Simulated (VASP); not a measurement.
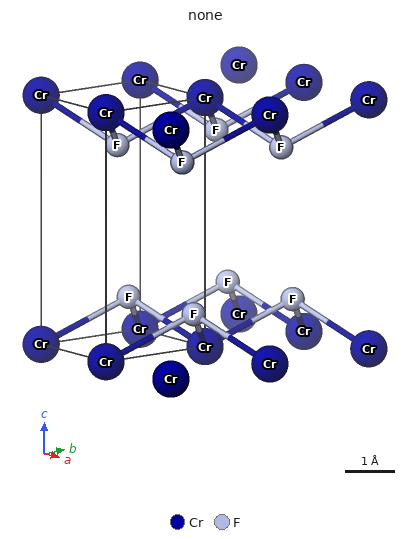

Crystalline CrF2 (a generated structure, set up in P-3m1), relaxed (cell and atoms) with several dispersion corrections. The picture shows the result with none. The picture is a ball-and-stick view of the cell of the calculation, repeated 2 × 2 × 1 with one cell outlined, seen slightly off an axis.

Computed with VASP 6.6.1: revPBE, VASP PAW PBE potentials, recommended. Set-up: plane-wave cutoff 600 eV; k-point mesh 7 × 7 × 5; occupations fermi-dirac; smearing width 0.05 eV; collinear spin.

```tsv
dispersion correction	volume (Å³/atom)	a (Å)	c (Å)
none	17.024	3.386	5.144
D2	12.493	3.362	3.828
D3	12.554	3.407	3.746
D3(BJ)	12.736	3.365	3.895
dDsC	?	?	?
```

One row is withheld. What does the calculation give there?

With dDsC the volume falls between D3(BJ) (12.736) and none (17.024). The calculation gives 13.469 Å³/atom (a = 3.357 Å, c = 4.141 Å). In order of volume: D2 < D3 < D3(BJ) < dDsC < none; the spread is 36.3 %.

Cost: 5 timed runs behind this (inputs of 3 atoms) took 3 to 6.9 min of wall time each (median 4.7 min), on one MPI rank of Intel Xeon 6975P-C (Granite Rapids). The hosts were shared with other jobs, which can slow a run.
